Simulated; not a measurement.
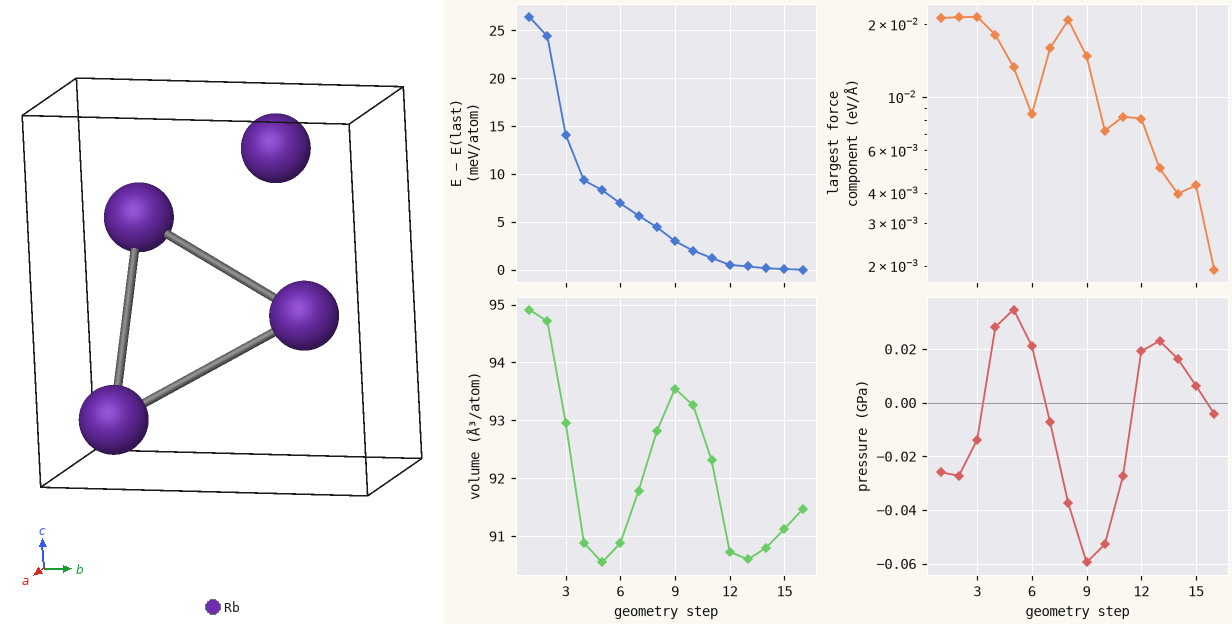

Beside the plot: the structure at the start.

History of a geometry optimisation. Rb (P1, 4 atoms in the cell); the program, DFT PBE, scalar-relativistic, plane waves, PAW; cutoff 420 eV, 10×6×6 k-mesh, Gaussian smearing of 0.1 eV. Atoms and cell relax. A closing SCF on a freshly chosen basis isn't drawn.

The optimisation met its thresholds at geometry 16, counting the start as the first. The energy fell by about 26 meV/atom from the first step to the last. The largest force component goes from about 0.021 eV/Å at the start to 1.9 × 10⁻³ eV/Å at the end. The volume shrinks from 94.9 to 91.5 Å³ per atom (−4 %), overshooting to 90.5 at step 5, as the pressure goes from −0.026 GPa to about 0 GPa.

Run time: the PBE cell relaxation behind this (4 atoms in its input) needed 4.3 min of wall time on 4 threads (processor not recorded). The program was a development build.
